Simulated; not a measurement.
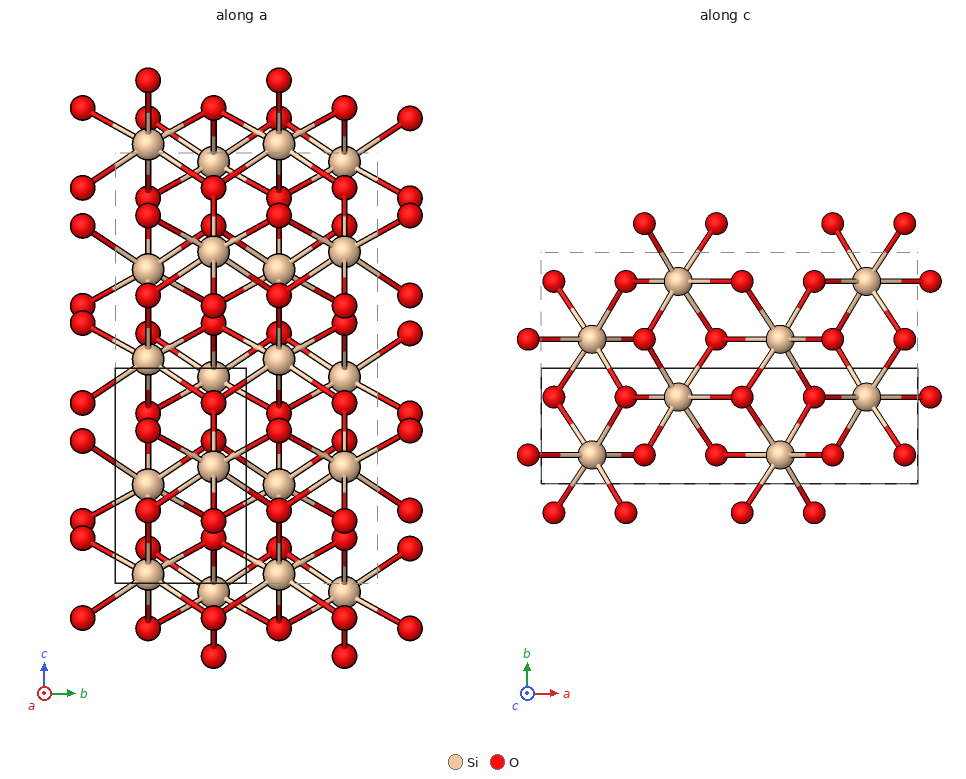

Structure drawing (ball-and-stick), viewed along the a axis and along the c axis. 1×2×2 cells are drawn; the solid outline is the conventional unit cell. Some atoms of the next cells are drawn as well.

SiO2, space group Pnma (No. 62), a = 8.77 Å, b = 2.69 Å, c = 4.42 Å, α = 90.00°, β = 90.00°, γ = 90.00°.

Computational set-up: DFT LDA, scalar-relativistic, plane waves, PAW, plane waves up to 420 eV, k-grid 4×8×6, Gaussian smearing of 0.02 eV, no spin polarisation.

Question: Is the electronic structure metallic or gapped?

Answer: An insulator at this level, with a gap of 5.56 eV, direct.

Question: State the hydrostatic pressure.

Answer: The computed pressure is -12.5 GPa (stretched: it would shrink). The stress isn't hydrostatic: its largest component is 13.1 GPa in size.

Its origin is a structure type filled with these elements by a generator (whether the compound takes this form wasn't checked). Earlier steps of the study may have refined or changed the cell and positions. It went into a calculation with the program.

At this level of theory the cell isn't at rest (stretched, at -13 GPa), so its distances can differ from those at equilibrium, the more so the softer the solid.

Run time: the LDA single point behind this (12 atoms in its input) took 1.9 min (wall time) on one thread of Arm Neoverse V1, with a peak memory of 0.71 GiB. Command: `dft run input.yaml --threads 1 --pin off --max-ram 2560MiB --backend cpu --events-out ev --progress --plain --runs-dir out`. The host was shared, and the program was a development build.
